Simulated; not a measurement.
System: Na₃Sb, space group Fm-3m (No. 225), 4 atoms in the primitive cell, relaxed with r2SCAN; cubic a = 7.462 Å. Starting point: PBE, built-in PAW set, no spin polarisation, no spin-orbit coupling, 4×4×4 k mesh, 420 eV cutoff, fixed occupations. Many-body step: G0W0 with empty bands 769, screening cutoff 220 eV and frequency treatment contour deformation.

In PBE the smallest gap over these k points is 0.48 eV, with direct gaps of 0.48 eV at Γ, 1.66 eV at X and 2.10 eV at L.

Q: What does G0W0 give?

A: Over the k points that were corrected, the smallest gap goes from 0.48 eV in PBE (direct at Γ) to 1.06 eV in G0W0 (direct at Γ), a change of +0.58 eV (+121 %). Counted from the valence top, the lowest empty level moves by +0.58 eV at Γ, +0.55 eV at X and +0.60 eV at L; over the 7 points that were corrected the shifts run from +0.53 to +0.60 eV: a spread of 0.07 eV on a mean of 0.57 eV, so one scissor shift describes this level well. Only two empty levels a point were corrected, so a higher one could drop under them. The quasiparticle weight (renormalisation factor) lies between 0.68 and 0.72 for the top filled and first empty levels.

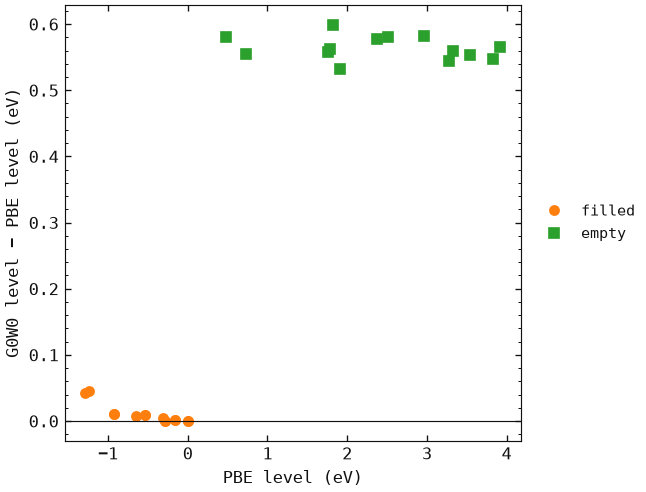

Change of each level from PBE to G0W0 against its PBE energy, both sets counted from their own valence top.

| k point | PBE direct gap (eV) | G0W0 direct gap (eV) |
| --- | --- | --- |
| Γ | 0.48 | 1.06 |
| X | 1.66 | 2.21 |
| L | 2.10 | 2.70 |

The GW screening of so narrow a gap isn't settled on this k mesh. Spin-orbit coupling is left out, which matters for Sb. The k mesh is thin for GW. The cell was built by a generator and needn't be a form met in nature. Bands, cutoffs and mesh are finite, so these values aren't at the basis limit.

The run behind this (4 atoms in its input) needed 21 min (wall time) on 2 threads of Arm Neoverse V1, with a peak memory of 1.8 GiB. Command: `dft run input.yaml --threads 2 --pin off --max-ram 2211MiB --backend cpu --events-out ev --progress --plain --runs-dir out`. The host was shared, and the program was a development build.
